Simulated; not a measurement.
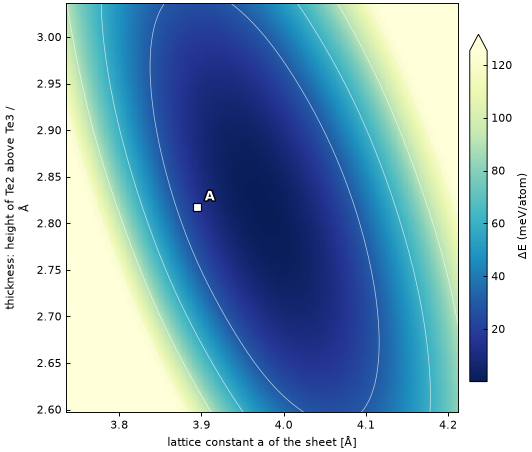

A two-dimensional sheet of Te₂Pt of the 1T type (3 atoms in the cell). The lattice constant and the thickness of a sheet are varied, nothing relaxed. The first coordinate is: lattice constant a of the sheet (both vectors scaled alike); the second: thickness: height of Te2 above Te3, all heights scaled alike. The scan uses a 7 × 7 grid. Points are written as (first, second). All energies are given in meV/atom relative to the lowest grid point. Level of theory: DFT PBE+D3(BJ), scalar-relativistic, plane waves, PAW. Settings: cutoff 420 eV, k-mesh 9×9×1, gaussian smearing 0.02 eV, no spin polarisation.

In the figure: a smooth colour map with a few white contour lines, one colour for all values above the top of the scale, the point A. Between grid points the surface is interpolated.

### Is A at rest? If not, where is it pushed?

A, at (3.894 Å, 2.817 Å), is not a stationary point. The computed force is 440 meV/atom for each Å towards larger values of the first coordinate and 168 meV/atom for each Å towards larger values of the second coordinate.

Run time: the run behind this (3 atoms in its input) took 7.7 min of wall time on one thread of Arm Neoverse V2. Launch command: `dft run input.yaml --threads 1 --pin off --max-ram 3072MiB --backend cpu --events-out ev --progress --plain --runs-dir out`. The host was shared with other jobs. The program was a development build.
